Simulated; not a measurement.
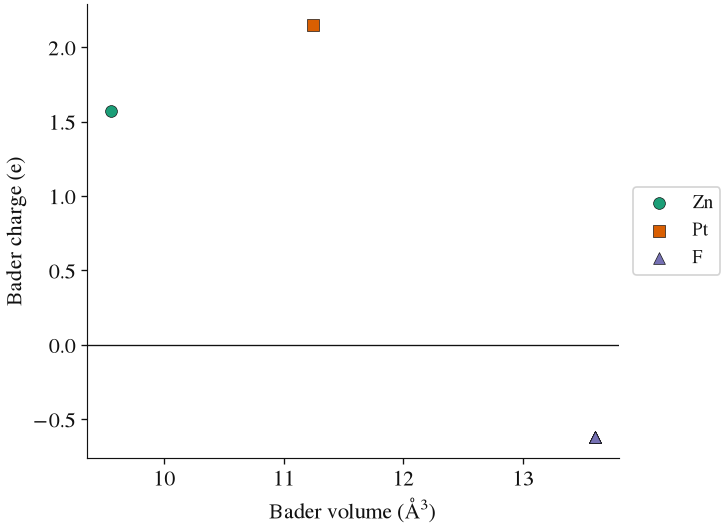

Describe the figure.

Bader charges of the atoms (positive: electrons lost), against the volumes of their basins. System: ZnPtF6, space group R-3, 8 atoms in the cell. DFT with r2SCAN, PAW plane waves, no spin polarisation, 6×6×6 k mesh, 500 eV cutoff, Gaussian smearing of 0.062 eV.

The Bader charges are Pt +2.15 e, Zn +1.57 e and F −0.62 e. Summed over the cell, Pt gives up most (2.1 e) and F takes most (3.7 e). F has the largest basins, 13.6 Å³ on average, and Zn the smallest, 9.6 Å³.

The structure was built from a prototype or by substitution, so it need not be a known phase. The atoms aren't at rest in this cell (largest force 2.2 eV/Å), so the relaxed material can differ. The cell is at 5 GPa in this functional. Spin-orbit coupling is left out, which matters for Pt.

The run behind this (8 atoms in its input) took 72 s (wall time) on one thread (processor not recorded). The program was a development build.
